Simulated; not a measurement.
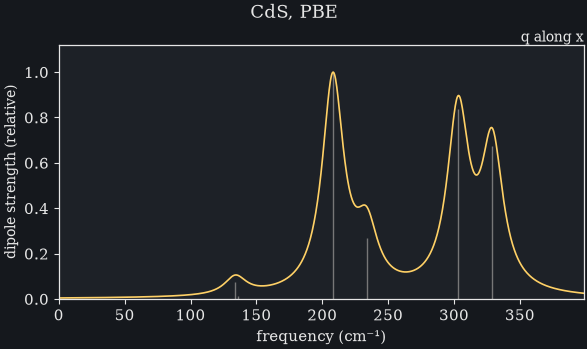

The picture above shows the polar optical modes, transverse and longitudinal, approaching the zone centre along x for CdS, space group I-43m (No. 217) (cell built by us, not taken from a database). Lines are broadened by Lorentzians of 20 cm⁻¹ full width; the spectrum is scaled to its strongest line.

Structure:
```yaml
crystal:
  lattice:
    - [-4.04237, 4.04237, 4.04237]
    - [4.04237, -4.04237, 4.04237]
    - [4.04237, 4.04237, -4.04237]
  atoms:
    - { symbol: Cd, position: [0.32147, 0.32147, 0.32147] }
    - { symbol: Cd, position: [0.00000, 0.00000, 0.67853] }
    - { symbol: Cd, position: [0.00000, 0.67853, 0.00000] }
    - { symbol: Cd, position: [0.67853, 0.00000, 0.00000] }
    - { symbol: S, position: [0.67383, 0.67383, 0.67383] }
    - { symbol: S, position: [0.00000, 0.00000, 0.32617] }
    - { symbol: S, position: [0.00000, 0.32617, 0.00000] }
    - { symbol: S, position: [0.32617, 0.00000, 0.00000] }
```

Computed with an electronic-structure code: optical phonons of an insulator on the approach to the zone centre along x, y and z with the field of polar modes, imaginary frequencies are negative; plane waves with PAW datasets. Level: PBE, no spin polarisation.

- wave cutoff: 420 eV
- k mesh: 6×6×6
- occupations: fixed
- pressure: 0 GPa

Which of the stronger lines are transverse and which longitudinal?

The transverse (TO, twofold) lines lie at 133.8, 208.1 and 303.1 and the longitudinal (LO) ones at 233.8 and 329.0 cm⁻¹, the same along x, y and z by the cubic symmetry.

Caveats: response not fully shown to be converged on the k mesh.

The computed values:

```tsv
at	frequency (cm⁻¹)	degeneracy	dipole strength ((D/Å)²/amu)
x	44.8	3	0
x	60.8	2	0
x	96.2	1	0
x	133.8	2	1.33
x	136.1	1	0.211
x	185.6	2	0
x	198.3	3	0
x	208.1	2	17.8
x	233.8	1	4.83
x	303.1	2	14.9
x	329.0	1	12
x	363.6	1	0
```

The PBE phonon run behind this took 22 min of wall time on one thread of Arm Neoverse V1, with a peak memory of 2.3 GiB. Launch command: `dft run input.yaml --threads 1 --pin off --max-ram 2560MiB --backend cpu --events-out ev --progress --plain --runs-dir out`. The host was shared with other jobs. The program was a development build.
